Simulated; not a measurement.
System: GeRh.

```cif
data_structure
_symmetry_space_group_name_H-M 'P 1'
_symmetry_Int_Tables_number 1
_cell_length_a 5.0618
_cell_length_b 5.0618
_cell_length_c 5.0618
_cell_angle_alpha 90.000
_cell_angle_beta 90.000
_cell_angle_gamma 90.000
_cell_volume 129.70
loop_
_atom_site_label
_atom_site_type_symbol
_atom_site_fract_x
_atom_site_fract_y
_atom_site_fract_z
_atom_site_occupancy
Ge1 Ge 0.00000 0.00000 0.00000 1
Ge2 Ge 0.50000 0.50000 0.00000 1
Ge3 Ge 0.50000 0.00000 0.50000 1
Ge4 Ge 0.00000 0.50000 0.50000 1
Rh1 Rh 0.50000 0.00000 0.00000 1
Rh2 Rh 0.00000 0.50000 0.00000 1
Rh3 Rh 0.00000 0.00000 0.50000 1
Rh4 Rh 0.50000 0.50000 0.50000 1
```

Space group Fm-3m; a structure generated by program, which may or may not match a known phase; computed without spin polarisation.

Method: DFT PBE, scalar-relativistic, plane waves, PAW.

What will maps of the valence pseudo-density and electron localisation function show?

Ge–Rh (2.53 Å): ρ is about 0.41 e/Å³ halfway; the ELF is about 0.35 at the midpoint.
Bader's partition of the density gives Ge +0.38 and Rh −0.38 e.

Does the calculation make it a metal, or give it a gap?

It has no gap at the Fermi level in this calculation.

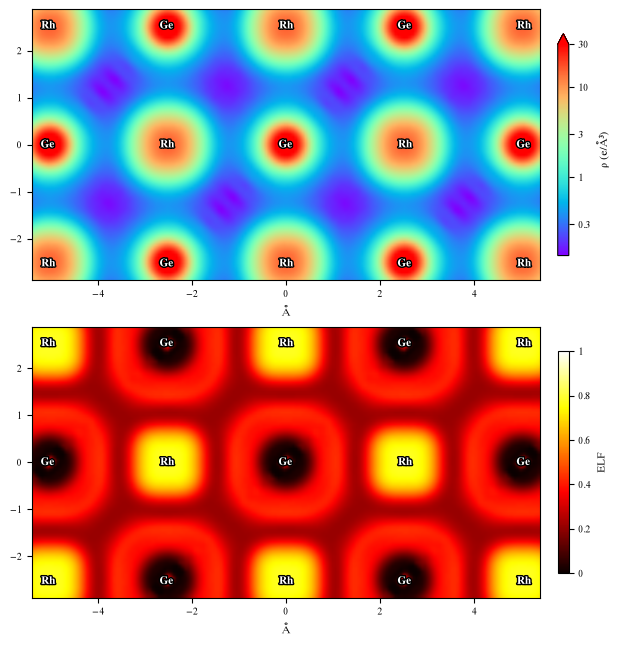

Computed valence pseudo-density and electron localisation function on the (010) plane of the conventional cell, in this order. 

In a PAW calculation such maps are meaningful between the atoms, not at the nuclei.

Run time: the PBE single point behind this (2 atoms in its input) took 27 s on one thread of Arm Neoverse V1, with a peak memory of 0.41 GiB. Launch command: `dft run input.yaml --threads 1 --pin off --max-ram 2048MiB --backend cpu --events-out ev --progress --plain --runs-dir out`. The host was shared with other jobs. The program was a development build.
